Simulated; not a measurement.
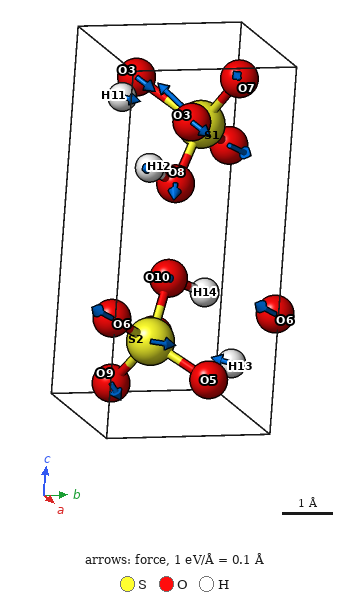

Starting geometry of a crystal of H$_{2}$SO$_{4}$ (a generated structure, set up in P1) with the computed forces as blue arrows. A ball-and-stick model of the cell of the calculation, seen slightly off an axis.

The start is a swapped structure.

Theory: DFT, PAW plane waves, LDA. Settings: plane-wave cutoff 420 eV; k-point mesh 5 × 5 × 3; occupations fermi dirac; smearing width 0.1 eV; mesh shifted by (0.5, 0, 0); no spin polarisation; cell and atoms relaxed; force threshold 0.03 eV/Å; at most 80 steps.

Question: Is this structure relaxed? If not, where do the atoms go?

Answer: It isn't relaxed: the largest force vector, on an S atom, is 12.48 eV/Å. The final displacements follow the starting forces only in part (cosine between the two patterns 0.46). An H atom moves most relative to the cell: 0.27 Å roughly along [−1 −1 0]. Largest moves by element: H 0.27 Å, S 0.16 Å, O 0.15 Å. The volume changes by −2.0 %, with a 4.532 → 4.481 Å (−1.1 %), b 4.545 → 4.582 Å (+0.8 %), c 8.253 → 8.091 Å (−2.0 %), α 104.5° → 102.3°, β 74.5° → 73.9°. Some distances before and after: O–S 1.649 → 1.438 Å, H–O 0.924 → 1.040 Å, O–S 1.350 → 1.438 Å, O–S 1.437 → 1.524 Å. Bond angles that change, for instance: O–S–O 117.0° → 106.7°, S–O–H 104.9° → 113.5°, O–S–O 107.3° → 115.4°. The space group (tolerance 0.01 Å) goes from P1 (No. 1) to C2/c (No. 15). The energy falls by 204 meV per atom in 13 accepted moves (17 points after the start). Largest force component: 8.6 eV/Å at the start, 0.0026 eV/Å at the end. Pressure: 13.98 GPa at the start and −0.01 GPa at the end. The line search rejected the trial step at point 6 of the run, counted from 0. At 3 points the geometry stayed and the basis and grid were re-selected for the new cell (energy shift of 0.5 meV per atom at most each time).

The run behind this (14 atoms in its input) took 6.4 min of wall time on 2 threads (processor not recorded). Launch command: `dft run input.yaml --threads 2 --pin off --max-ram 2560MiB --backend cpu --events-out ev --progress --plain --runs-dir out`. The program was a development build.
